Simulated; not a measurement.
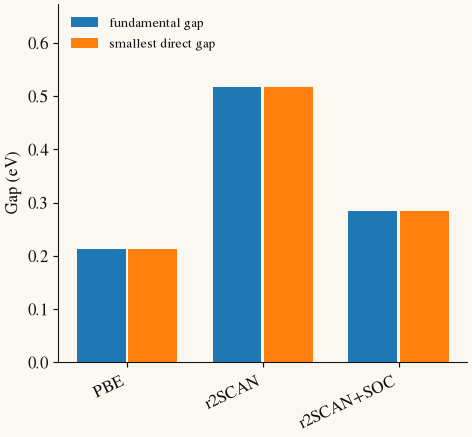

Gaps of GaSb, space group P6_3mc, 4 atoms in the cell, wurtzite type, hydrostatic strain −2.0%, at several levels of theory on one cell (plane waves and PAW; edges over the mesh and the special points).

> How does the gap depend on the level, and does its kind change?

In rising order: PBE 0.21 eV, r2SCAN+SOC 0.28 eV and r2SCAN 0.52 eV. It is direct at every level.

Timing: 3 timed runs behind this (inputs of 4 atoms) took 7.6 to 21 s of wall time each, on 2 threads of AMD EPYC 7R13 (Zen 3), plus one NVIDIA H100 GPU for one of the runs. The hosts were shared, and the program was a development build.
